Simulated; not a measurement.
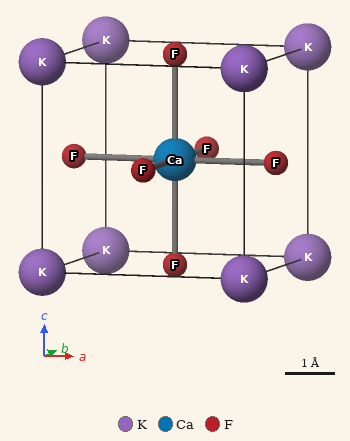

Lattice vibrations of a crystal of KCaF3 (a generated structure) at a fixed volume, space group Pm-3m (No. 221), at the zone centre. Style: ball-and-stick. Shown: the cell of the calculation, slightly off an axis. Only the shorter bonds are drawn.

These are results of an electronic-structure code, DFT PBEsol, scalar-relativistic, plane waves, PAW, not measurements. Settings: plane-wave cutoff 420 eV; k-point mesh 6 × 6 × 6; occupations fixed; no spin polarisation.

Frequencies are those without the non-analytic (LO–TO) term.

Question: Give the spectrum at this point.

Answer: The calculation's cell holds 5 atoms, so there are 12 optical modes, in 4 levels. The optical modes span 3T₁u + T₂u. One level is unstable (imaginary frequency).

```json
{"level": "1", "symmetry": "T₁u", "frequency (cm⁻¹)": "38i", "activity": "infrared-active"}
{"level": "2", "symmetry": "T₂u", "frequency (cm⁻¹)": "37", "activity": "silent"}
{"level": "3", "symmetry": "T₁u", "frequency (cm⁻¹)": "173", "activity": "infrared-active"}
{"level": "4", "symmetry": "T₁u", "frequency (cm⁻¹)": "462", "activity": "infrared-active"}
```

The modes drawn as arrows (one member of each degenerate set):

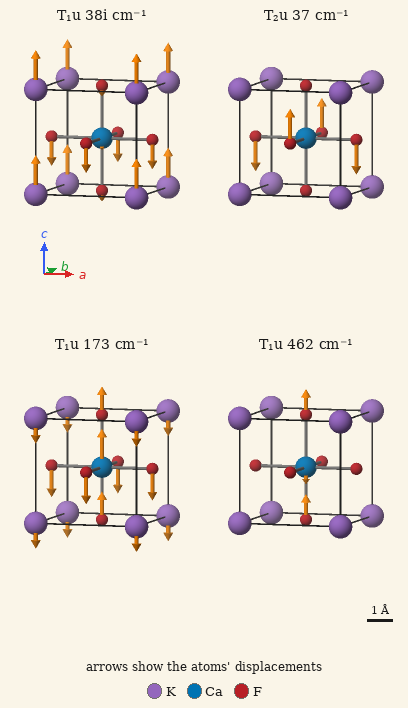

Run time: the PBEsol phonon run behind this took 3.5 min of wall time on one thread of Intel Xeon at 2.5 GHz (Skylake/Cascade Lake), with a peak memory of 0.89 GiB. Launch command: `dft run input.yaml --threads 1 --pin off --max-ram 2560MiB --backend cpu --events-out ev --progress --plain --runs-dir out`. The host was shared, so the time is rough. The program was a development build.
